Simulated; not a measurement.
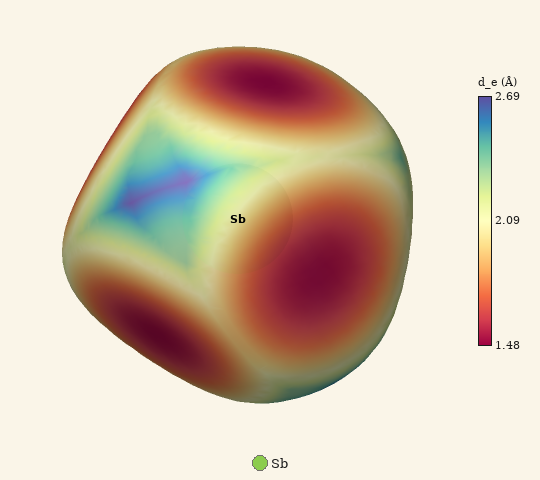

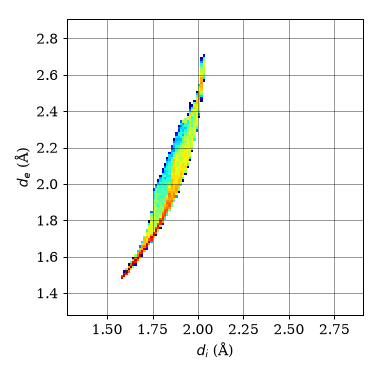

Hirshfeld surface computed for one Sb atom in InSb (P6_3/mmc), coloured by d_e. The second picture is its fingerprint plot, coloured by area on a logarithmic scale (blue little, red much).

The surface is where the fragment's share of the procrystal density (the sum of the densities of spherically averaged neutral Hartree-Fock atoms) equals one half. d_i and d_e are the distances from the surface to the nearest nucleus inside and outside. From Rb on the atoms have core potentials, so only their outer electrons count.

Origin of the cell: coordinates from a relaxation with the program, DFT, r2SCAN, plane waves, PAW; the starting structure was generated, so it need not be a known form of this composition.

```
In Sb
1.0
     4.22662    0.00000    0.00000
    -2.11331    3.66036    0.00000
     0.00000    0.00000    7.37095
In Sb
2 2
Direct
  0.00000 0.00000 0.00000
  0.00000 0.00000 0.50000
  0.33333 0.66667 0.25000
  0.66667 0.33333 0.75000
```

What is the shortest distance from the fragment to an atom outside it?

Sb–In, 3.06 Å.

How is the surface shared among contacts (nearest atom inside ··· nearest atom outside)?

Sb···In 95 %, Sb···Sb 5.2 %. The surface faces 6 neighbours with more than 2 % of its area each: 6 In.

Give the size and shape of the surface.

It encloses about 24.8 Å³, has an area of about 42 Å² and a globularity of 0.97 (1 for a sphere).

Where does the fingerprint reach closest to the origin?

The smallest d_i + d_e is about 3.1 Å, which belongs to the shortest contact, Sb···In at 3.06 Å; d_e runs from 1.48 to 2.69 Å.

Cost: the r2SCAN relaxation behind this (4 atoms in its input) took 9.6 s on 2 threads of AMD EPYC 9R45 (Zen 5). Launch command: `dft run input.yaml --threads 2 --pin off --max-ram 2211MiB --backend cpu --events-out ev --progress --plain --runs-dir out`. The host was shared with other jobs. The program was a development build.
